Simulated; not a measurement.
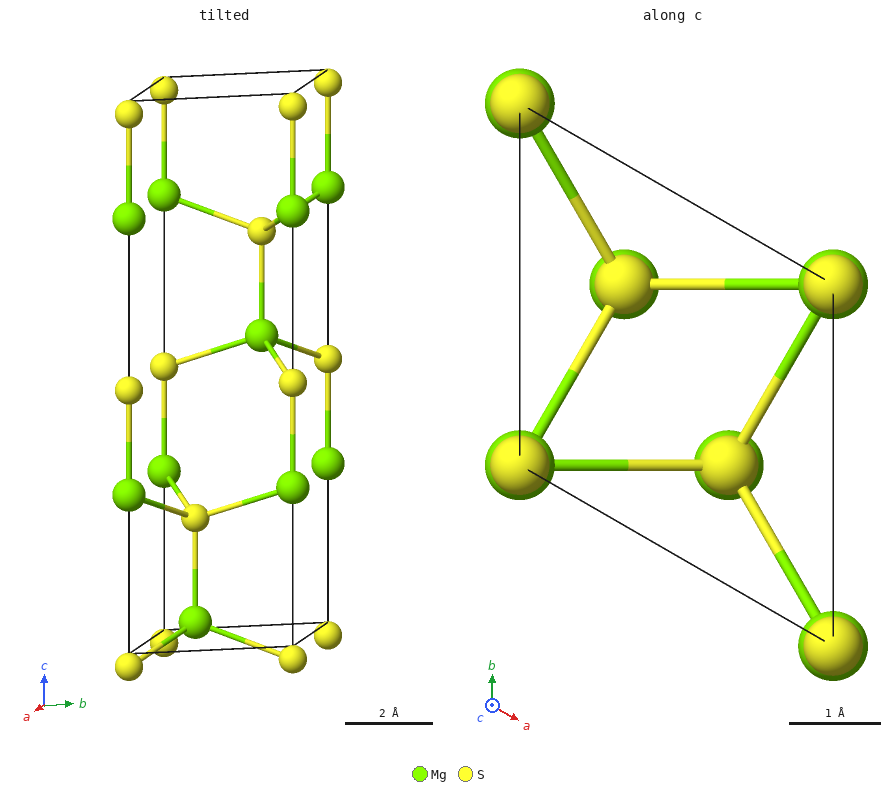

Ball-and-stick model, viewed slightly off an axis and along the c axis. The box is the conventional unit cell; atoms on or close to its faces, edges and corners are drawn wherever they repeat. Cell: a = 3.99 Å, b = 3.99 Å, c = 12.91 Å, α = 90.00°, β = 90.00°, γ = 120.00°.

The model was built from a structure type filled with these elements by a generator (whether the compound takes this form wasn't checked). Earlier steps of the study, as a rule a relaxation of our own, may have changed the cell and positions, so they can lie some per cent off the listed ones. It was run through an electronic-structure code as a DFT input.

> Describe the arrangement of the atoms.

The structure is one of MgS. Its lattice is primitive hexagonal, its space group P6_3mc (No. 186). The cell has 8 atoms, namely 4 Mg, 4 S. Mg is linked to four S in a tetrahedral arrangement at about 2.4 Å. Each S atom is coordinated by four Mg in a tetrahedral arrangement at about 2.4 Å. The bonds build a three-dimensional framework.

Calculation details: unnamed code, DFT PBE+D3(BJ), scalar-relativistic, plane waves, PAW; a kinetic-energy cutoff of 420 eV, Brillouin-zone sampling on a 6×6×2 mesh, Gaussian smearing of 0.02 eV, no spin polarisation.

> Predict the gap.

An insulator at this level, with a gap of 3.56 eV, direct.

> How are the electrons shared out in a Bader analysis?

Mg +1.63 e; S -1.63 e.

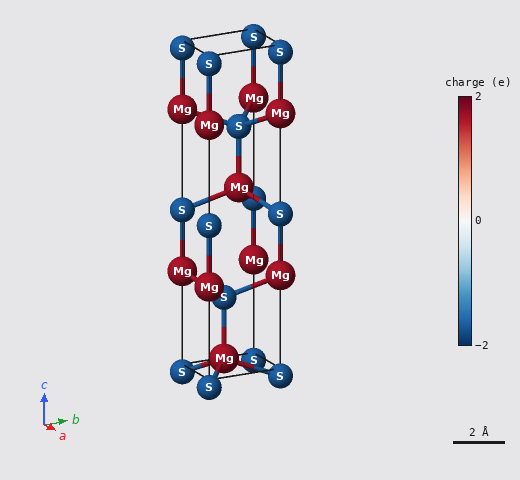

The atoms coloured by those charges. The run's cell of 8 atoms is drawn.

> Is the structure relaxed at this level of theory?

Yes. All forces vanish to within 0.01 eV/Å. The pressure is 0.0 GPa, close to zero.

The PBE+D3(BJ) single point behind this (8 atoms in its input) took 5.1 min (wall time) on one thread of Intel Xeon at 2.5 GHz (Skylake/Cascade Lake), with a peak memory of 0.81 GiB. Command: `dft run input.yaml --threads 1 --pin off --max-ram 2560MiB --backend cpu --events-out ev --progress --plain --runs-dir out`. The host was shared, and the program was a development build.
